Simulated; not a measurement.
## Band-structure calculation of SnCl₂ (part 2 of 2)

SnCl₂ (3 atoms in the cell); DFT, HSE06, plane waves, PAW, no spin polarisation; cutoff 420 eV, 6×6×4 k-mesh, fixed occupations. The structure was built on a prototype by a generator. The geometry comes from this level: r2scan-rvv10 (a point of a series of strains). It belongs to a series of runs on one base structure; here: hydrostatic strain -0.5%.

Geometry of the input (Å; fractional positions):
```
4.2091  0.0000  0.0000
-2.1046  3.6452  0.0000
0.0000  0.0000  5.7056
Sn 0.0000  0.0000  0.0000
Cl 0.3333  0.6667  0.2625
Cl 0.6667  0.3333  0.7375
```

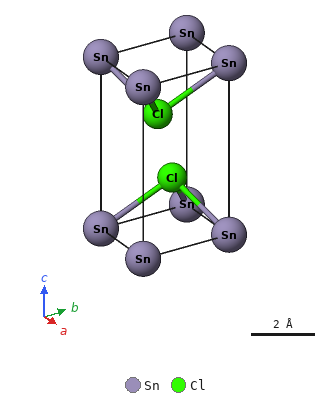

**Figure 1.** The structure (ball-and-stick view of the cell of the calculation, seen slightly off an axis).

### Output, continued
```
SCF iter   1: F=—  HF=-8191.359529 eV  |F-HF|=—  |Δ(HF+E_count)|=         —  Δρ=4.46e-3  dr2=2.51e-2  ethr=8.50e-6  ⟨swp⟩=7.1  Hψ=2046  notcnv=0
preconditioner: auto → none  [insulator: Δε(μ)=2.866 eV  Ē_g=11.859 eV  n_scr=22 (ndim 8)  ℏωp=16.8 eV  f_vac=0.086]
SCF iter   2: F=—  HF=-8191.351512 eV  |F-HF|=—  |Δ(HF+E_count)|=   8.02e-3  Δρ=2.01e-3  dr2=3.46e-3  ethr=8.50e-6  ⟨swp⟩=4.0  Hψ=1491  notcnv=0
SCF iter   3: F=—  HF=-8191.356755 eV  |F-HF|=—  |Δ(HF+E_count)|=   5.24e-3  Δρ=1.06e-3  dr2=1.10e-3  ethr=8.50e-6  ⟨swp⟩=4.0  Hψ=1142  notcnv=0
iter 4 solved again at ethr=2.34e-7 eV; its pass at ethr=3.70e-6 eV (dr2=6.55e-5 eV) is discarded
SCF iter   4: F=—  HF=-8191.356407 eV  |F-HF|=—  |Δ(HF+E_count)|=   3.48e-4  Δρ=2.67e-4  dr2=9.26e-5  ethr=2.34e-7  ⟨swp⟩=3.0  Hψ=2013  notcnv=0
SCF iter   5: F=—  HF=-8191.356497 eV  |F-HF|=—  |Δ(HF+E_count)|=   9.00e-5  Δρ=1.21e-4  dr2=2.95e-5  ethr=2.34e-7  ⟨swp⟩=3.1  Hψ=1048  notcnv=0
SCF iter   6: F=-8191.356491 eV  HF=-8191.356490 eV  |F-HF|=2.12e-7  |Δ(HF+E_count)|=   6.74e-6  Δρ=3.46e-5  dr2=6.33e-7  ethr=8.74e-8  ⟨swp⟩=3.1  Hψ=1145  notcnv=0
SCF 2 stopped early in 6 iterations: F = -8191.356491 eV  dr2 = 6.33e-7
  Residual-converged pass: ⟨swp⟩=4.0  Hψ=1366  notcnv=0  max |occ|·‖R‖ = 6.5e-6 eV (tolerance 6.7e-6 eV)  dr2=6.11e-7  dr2_onsite=2.80e-8  max |Δocc| = 0.0e0
hybrid outer 1: dexx = +6.262e-3 eV, tail = 4.55e-5 eV
Exchange kernel: α = 0.2500, screened, ω = 0.2079 Å⁻¹, Wigner–Seitz truncation, v(0) = 1046.7561 eV·Å³, q-mesh 6×6×4, nearest image of the exchange supercell L = 22.82 Å, pair-density grid 18×18×24, without the augmentation charges, whose exchange is taken in its separable form by FFT convolution over the k-point mesh (sized by the pseudopotential files, 25×25×40 at the most), smooth part of the exact exchange by density-matrix convolution
Frozen-core exchange: fock
SCF iter   1: F=—  HF=-8191.356238 eV  |F-HF|=—  |Δ(HF+E_count)|=         —  Δρ=2.51e-5  dr2=5.82e-7  ethr=8.13e-7  ⟨swp⟩=3.8  Hψ=1035  notcnv=0
preconditioner: auto → none  [insulator: Δε(μ)=2.842 eV  Ē_g=11.809 eV  n_scr=22 (ndim 8)  ℏωp=16.8 eV  f_vac=0.094]
SCF iter   2: F=—  HF=-8191.356239 eV  |F-HF|=—  |Δ(HF+E_count)|=   7.41e-7  Δρ=1.32e-5  dr2=8.44e-8  ethr=1.95e-9  ⟨swp⟩=5.0  Hψ=1577  notcnv=0
SCF iter   3: F=—  HF=-8191.356239 eV  |F-HF|=—  |Δ(HF+E_count)|=   3.80e-9  Δρ=5.83e-6  dr2=1.23e-8  ethr=2.74e-10  ⟨swp⟩=3.0  Hψ=990  notcnv=0
SCF iter   4: F=-8191.356239 eV  HF=-8191.356239 eV  |F-HF|=2.59e-9  |Δ(HF+E_count)|=   3.47e-8  Δρ=1.55e-6  dr2=3.55e-9  ethr=3.52e-11  ⟨swp⟩=4.9  Hψ=1446  notcnv=0
SCF 3 converged in 4 iterations: F = -8191.356239 eV  dr2 = 3.55e-9
  Residual-converged pass: ⟨swp⟩=3.2  Hψ=1127  notcnv=0  max |occ|·‖R‖ = 5.4e-7 eV (tolerance 5.4e-7 eV)  dr2=3.55e-9  dr2_onsite=8.32e-11  max |Δocc| = 0.0e0
hybrid outer 2: dexx = +3.232e-7 eV, tail = 1.17e-8 eV, Δε = 3.10e-3 eV (about 9.33e-5 eV left of the loop's levels), ΔF = 1.57e-3 eV/Å (tail 7.39e-4)
NSCF: frozen V_eff on 6 k-points
hybrid SCF converged: 2 outer / 10 inner (+2 warm-up), last move |dexx| = 3.23e-7 eV, tail = 1.17e-8 eV
Stability not checked: this state was not tested for a lower state beside it, because the functional holds exact exchange (a hybrid, or Hartree-Fock), whose exchange loop this test does not read (fock_operator; see scf.lower_state_search)
Free energy (F): -8191.356239 eV
Frozen-core exchange: fock
Harris-Foulkes:  -8191.356239 eV  (|F-HF|=2.59e-9)
Internal energy: -8191.356239 eV  (E = F + TS)
E sigma→0 (E₀):  -8191.356239 eV
Fermi energy:    3.348131 eV
--- Per-component energies (eV) ---
  E_band       = -244.821748
  E_kinetic    = 505.146473
  E_local      = -1788.964814  (includes V_loc(G=0)·N_el)
  E_nonlocal   = 22.282026
  E_hartree    = 871.564814
  E_xc         = -473.386242
  E_vxc        = -271.924908  (∫ρ·V_xc dr)
  E_exx        = -66.488199  (= α·E_x^exact, valence–valence)
  E_paw        = -5512.159776  (= ΣΔE_a)
  E_vpaw       = -321.513745  (= ΣTr[D̂ρ^β])
  E_aug_tail   = 0.000181  (compensation charges beyond the density's cutoff)
  E_ewald      = -1749.387275
  E_core_change = 0.036573  (= ΣΔE_core)
  E_smearing   = -0.000000  (= −TS)
  E_closure    = -0.000001  (closes the sum)
  Σ components = -8191.356239   (vs F -8191.356239, Δ=0.00e0)
--- Forces (eV/Å), atoms counted from 1 ---
  atom   1  Sn     0.00000000     0.00000000     0.00000000
  atom   2  Cl    -0.00000000    -0.00000000    -0.08331049
  atom   3  Cl     0.00000000     0.00000000     0.08331049
  max |Σ_I F_I| component: 1.85e-17 eV/Å
--- Stress (GPa, compression-positive) ---
        1.487814       0.000000       0.000000
        0.000000       1.487814       0.000000
        0.000000      -0.000000       1.185917
  P = ⅓ Tr σ = 1.3872 GPa (13.872 kbar)
--- Band table (eV; the first three rows and the last of 24) ---
  k-point 0: bands = ["-19.4522", "-19.4521", "-19.4521", "-19.4345", "-19.4345", "-13.0823", "-12.3636", "-3.1845", "0.5219", "0.5219", "0.6047", "0.6047", "1.3748", "1.7909", "6.5008", "8.2524", "8.2524", "12.1115"]
  k-point 1: bands = ["-19.4521", "-19.4521", "-19.4521", "-19.4345", "-19.4345", "-12.9985", "-12.4656", "-3.0620", "0.4687", "0.4687", "0.6736", "0.6736", "0.6876", "2.4752", "6.3555", "8.1341", "8.1341", "12.3488"]
  k-point 2: bands = ["-19.4521", "-19.4521", "-19.4520", "-19.4345", "-19.4345", "-12.8568", "-12.6254", "-2.9266", "0.2967", "0.4396", "0.4396", "0.7185", "0.7185", "2.8663", "6.1900", "8.0230", "8.0230", "12.6953"]
  k-point 23: bands = ["-19.4660", "-19.4660", "-19.4410", "-19.4295", "-19.4295", "-12.4337", "-12.4337", "-3.6786", "-1.1810", "-1.1810", "-0.6447", "1.1526", "1.1526", "3.3481", "8.2316", "8.2316", "8.6736", "12.9360"]
```

### File bands.tsv
```
# k_distance	band_0	band_1	band_2	band_3	band_4	band_5	band_6	band_7	band_8	band_9	band_10	band_11	band_12	band_13	band_14	band_15	band_16	band_17
# fermi_ev = 3.348131
# lock_threshold_ev = 1e-6
# [0, 0, 0] at k_distance = 0.000000
# [0.5, 0, 0] at k_distance = 0.861842
# [0.3333333333, 0.3333333333, 0] at k_distance = 1.359427
# [0, 0, 0.5] at k_distance = 2.496765
# [0.5, 0, 0.5] at k_distance = 3.358607
# [0.3333333333, 0.3333333333, 0.5] at k_distance = 3.856192
# levels_relative_to = fermi_ev
# free_energy_ev = -8191.356239
# largest_residual_norms_ev = 1.665e-4 1.822e-4 2.360e-4 2.065e-4 2.392e-4 1.805e-4 1.816e-4 6.209e-4 9.715e-4 1.037e-3 7.260e-4 1.028e-3 1.293e-3 1.255e-3 1.675e-3 1.172e-3 9.246e-4 1.713e-3
0.000000	-22.800335	-22.800217	-22.800217	-22.782635	-22.782635	-16.430414	-15.711731	-6.532652	-2.826193	-2.826193	-2.743399	-2.743399	-1.973375	-1.557201	3.152646	4.904258	4.904258	8.763393
0.861842	-22.828189	-22.799069	-22.793356	-22.781401	-22.769562	-15.951898	-15.689476	-7.076906	-4.248354	-3.811917	-3.603917	-2.695007	-2.435719	-0.464261	3.893709	5.405975	5.912098	6.918601
1.359427	-22.813975	-22.813975	-22.789352	-22.777638	-22.777638	-15.787375	-15.787375	-7.161900	-3.968736	-3.968736	-3.491709	-2.990345	-2.990345	-0.471522	5.412957	5.412957	5.591098	7.906080
2.496765	-22.800267	-22.800267	-22.800141	-22.782656	-22.782656	-16.204928	-15.973534	-6.274725	-3.051403	-2.908510	-2.908510	-2.629667	-2.629667	-0.481861	2.841868	4.674897	4.674897	9.347142
3.358607	-22.828510	-22.799146	-22.793246	-22.781316	-22.769555	-15.868626	-15.765948	-7.111505	-4.848930	-3.524776	-2.893748	-2.831783	-2.577586	-0.617174	4.000396	5.570521	5.739594	8.067926
3.856192	-22.814176	-22.814176	-22.789137	-22.777618	-22.777618	-15.781819	-15.781819	-7.026711	-4.529084	-4.529084	-3.992878	-2.195498	-2.195498	0.000000	4.883453	4.883453	5.325449	9.587911
```

### File rho_z.tsv
```
# z_ang	rho[e/angstrom^3]
# format = dft-planar-average/11
# lattice	4.209122966	0.000000000	0.000000000
# lattice	-2.104561483	3.645207416	0.000000000
# lattice	0.000000000	0.000000000	5.705601771
# sites	3
# site	50	0.000000000	0.000000000	0.000000000
# site	17	-0.000000000	2.430138278	1.497642007
# site	17	2.104561483	1.215069139	4.207959764
0.000000	8.642143e-1
0.142640	8.026535e-1
0.285280	6.528364e-1
0.427920	4.885522e-1
0.570560	3.678962e-1
0.713200	3.096879e-1
0.855840	3.035579e-1
0.998480	3.233168e-1
1.141120	3.399925e-1
1.283760	3.395909e-1
1.426400	3.284232e-1
1.569040	3.190331e-1
1.711681	3.115530e-1
1.854321	2.917541e-1
1.996961	2.484628e-1
2.139601	1.889789e-1
2.282241	1.320559e-1
2.424881	8.912411e-2
2.567521	6.112825e-2
2.710161	4.578168e-2
2.852801	4.091984e-2
2.995441	4.578168e-2
3.138081	6.112825e-2
3.280721	8.912411e-2
3.423361	1.320559e-1
3.566001	1.889789e-1
3.708641	2.484628e-1
3.851281	2.917541e-1
3.993921	3.115530e-1
4.136561	3.190331e-1
4.279201	3.284232e-1
4.421841	3.395909e-1
4.564481	3.399925e-1
4.707121	3.233168e-1
4.849762	3.035579e-1
4.992402	3.096879e-1
5.135042	3.678962e-1
5.277682	4.885522e-1
5.420322	6.528364e-1
5.562962	8.026535e-1
```

### File v_z.tsv
```
# z_ang	v_es[eV]	v_tot[eV]
# format = dft-planar-average/11
# xc	hse06
# density_cutoff_ev	1680
# datasets	Sn=:simpson_from_first_knot:soft:fock:shift=0	Cl=:simpson_from_first_knot:soft:fock:shift=0
# lattice	4.209122966	0.000000000	0.000000000
# lattice	-2.104561483	3.645207416	0.000000000
# lattice	0.000000000	0.000000000	5.705601771
# sites	3
# site	50	0.000000000	0.000000000	0.000000000
# site	17	-0.000000000	2.430138278	1.497642007
# site	17	2.104561483	1.215069139	4.207959764
0.000000	4.134739e0	-4.848278e0
0.142640	3.882098e0	-5.018655e0
0.285280	3.256790e0	-5.419985e0
0.427920	2.562113e0	-5.816127e0
0.570560	2.107879e0	-5.983217e0
0.713200	1.912079e0	-5.977706e0
0.855840	1.763675e0	-6.045383e0
0.998480	1.554616e0	-6.266699e0
1.141120	1.235417e0	-6.616483e0
1.283760	9.620507e-1	-6.892233e0
1.426400	9.694848e-1	-6.803782e0
1.569040	1.374566e0	-6.198233e0
1.711681	2.213339e0	-5.043281e0
1.854321	3.447039e0	-3.414834e0
1.996961	4.985878e0	-1.425094e0
2.139601	6.628481e0	7.104660e-1
2.282241	8.032523e0	2.601981e0
2.424881	8.920513e0	3.938939e0
2.567521	9.398559e0	4.793835e0
2.710161	9.649320e0	5.287324e0
2.852801	9.724399e0	5.436056e0
2.995441	9.649320e0	5.287324e0
3.138081	9.398559e0	4.793835e0
3.280721	8.920513e0	3.938939e0
3.423361	8.032523e0	2.601981e0
3.566001	6.628481e0	7.104660e-1
3.708641	4.985878e0	-1.425094e0
3.851281	3.447039e0	-3.414834e0
3.993921	2.213339e0	-5.043281e0
4.136561	1.374566e0	-6.198233e0
4.279201	9.694848e-1	-6.803782e0
4.421841	9.620507e-1	-6.892233e0
4.564481	1.235417e0	-6.616483e0
4.707121	1.554616e0	-6.266699e0
4.849762	1.763675e0	-6.045383e0
4.992402	1.912079e0	-5.977706e0
5.135042	2.107879e0	-5.983217e0
5.277682	2.562113e0	-5.816127e0
5.420322	3.256790e0	-5.419985e0
5.562962	3.882098e0	-5.018655e0
```

### Key numbers

```json
{"quantity": "outcome", "value": "converged"}
{"quantity": "space group (tolerance 0.01 Å)", "value": "P-3m1 (164)"}
{"quantity": "electrons treated", "value": "28"}
{"quantity": "free energy", "value": "−8191.3562 eV"}
{"quantity": "Fermi energy", "value": "3.348 eV"}
{"quantity": "gap on the k-point mesh", "value": "2.84 eV"}
{"quantity": "pressure", "value": "1.39 GPa"}
{"quantity": "largest force (length of the vector)", "value": "0.083 eV/Å"}
{"quantity": "hardware", "value": "2 threads of an x86-64 CPU, shared host"}
{"quantity": "wall time", "value": "4 min (CPU time 7.3 min)"}
{"quantity": "peak memory", "value": "1.9 GiB"}
```

Warnings of the run: the exchange loop's threshold is looser than advised for the stress; the SCF threshold is looser than advised for the printed stress.
